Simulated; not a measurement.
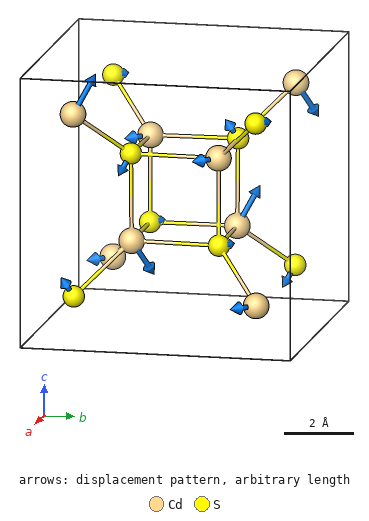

The lowest optical mode of crystalline CdS (a generated structure), space group I-43m (No. 217), at the zone centre. The blue arrows give the relative displacements of the atoms. Style: ball-and-stick. Shown: the conventional cell (2 times the calculation's cell), slightly off an axis. Lengths and directions refer to the drawn axes.

Theory: DFT PBE, scalar-relativistic, plane waves, PAW. Settings: plane-wave cutoff 420 eV; k-point mesh 6 × 6 × 6; occupations fixed; no spin polarisation.

Frequencies are those without the non-analytic (LO–TO) term.

### Is this crystal at a minimum with respect to the drawn distortion?

Yes: this softest mode has a real frequency, and so have all others here. That speaks for this wave vector alone: the rest of the zone isn't judged here. This is the T₁ mode (triply degenerate; one member of the set is drawn) at 45 cm⁻¹, the lowest optical level, silent by symmetry (neither infrared- nor Raman-active). Atoms of one kind move against one another, with no net shift of any sublattice; it mainly bends the Cd–S bonds; the kinetic energy is shared as Cd 94 %, S 6 %.

Cost: the PBE phonon run behind this took 22 min of wall time on one thread of Arm Neoverse V1, with a peak memory of 2.3 GiB. Launch command: `dft run input.yaml --threads 1 --pin off --max-ram 2560MiB --backend cpu --events-out ev --progress --plain --runs-dir out`. The host was shared with other jobs. The program was a development build.
